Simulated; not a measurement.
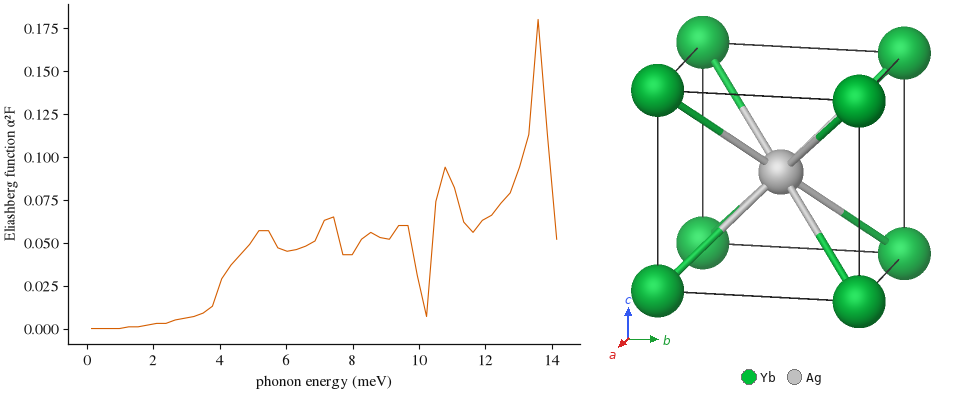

The figure shows the Eliashberg function α²F against phonon energy for YbAg, space group Pm-3m (No. 221) (cell built by us, not taken from a database). The cell is drawn beside the plot.

Cell as given: a = 3.575 Å, b = 3.575 Å, c = 3.575 Å, α = 90.00°, β = 90.00°, γ = 90.00°; 2 atoms.

Computed with an electronic-structure code: plane-wave density functional theory, PAW datasets, Methfessel-Paxton smearing 0.2 eV: Eliashberg function alpha2F from a displaced supercell, averaged over each step of the axis. Level: PBEsol, no spin polarisation.

PAW set soft_2; wave cutoff 420 eV; k mesh 10×10×10; supercell (2, 2, 2); fine mesh 20×20×20.

### Where are the peaks of the Eliashberg function, and where does it end?

The strongest peak lies near 13.6 meV, with others near 5.2, 7.4 and 10.8 meV; the spectrum ends near 14.3 meV.

Caveats: 4f levels without a Hubbard U lie too near the Fermi level; no spin-orbit coupling, which matters for these elements; not converged in the fine mesh; small supercell, couplings not converged in it.

The PBEsol phonon run behind this took 4.7 min of wall time on 8 threads of Arm Neoverse V2, with a peak memory of 8.4 GiB. The command was `dft run input.yaml --threads 8 --pin off --max-ram 15360MiB --backend cpu --events-out ev --progress --plain --runs-dir out`. The host was shared, so the time is rough. The program was a development build.
